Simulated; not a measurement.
```
Nd S
1.0
     4.04297    0.00000    0.00000
    -2.02148    3.50131    0.00000
     0.00000    0.00000    7.01966
Nd S
2 2
Direct
  0.33333 0.66667 0.25013
  0.66667 0.33333 0.75013
  0.00000 0.00000 0.99987
  0.00000 0.00000 0.49987
```

Space group P6₃/mmc (the symbol depends on the tolerance); started from the antiNiAs prototype, which need not be the ambient phase; changed on purpose from its base cell (volume × 1.040); computed pressure about −3 GPa in this cell; the SCF solution may not be the lowest one; Hubbard U of 6 eV on Nd f only; spin-polarised.

Level of theory: DFT PBE+U, scalar-relativistic, plane waves, PAW.

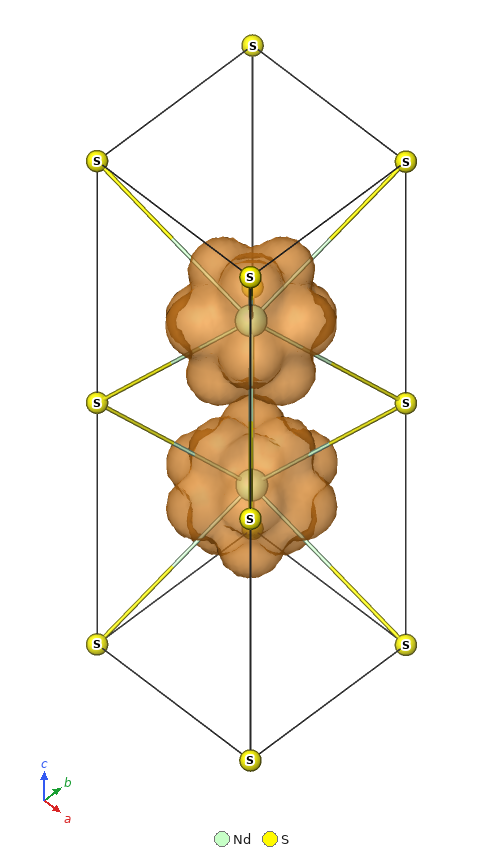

NdS. Isosurfaces of the spin density (up minus down) at +0.05 (orange) and −0.05 e/Å³ (purple), seen at an oblique angle. Sticks mark near contacts.

Which atoms carry the moments, and with what signs?

Answer. The largest spin moments sit on Nd: +3.0 μB (×2) in one cell of 4 atoms: parallel moments (a ferromagnetic arrangement) in this solution. The cell of the calculation (4 atoms) carries 6.4 μB of net spin moment. Only one sign reaches the isovalue.

Run time: the PBE+U fixed-volume relaxation behind this (4 atoms in its input) took 43 s on 2 threads of Arm Neoverse V2, with a peak memory of 0.52 GiB. Command: `dft run input.yaml --threads 2 --pin off --max-ram 2662MiB --backend cpu --events-out ev --progress --plain --runs-dir out`. The host was shared, and the program was a development build.
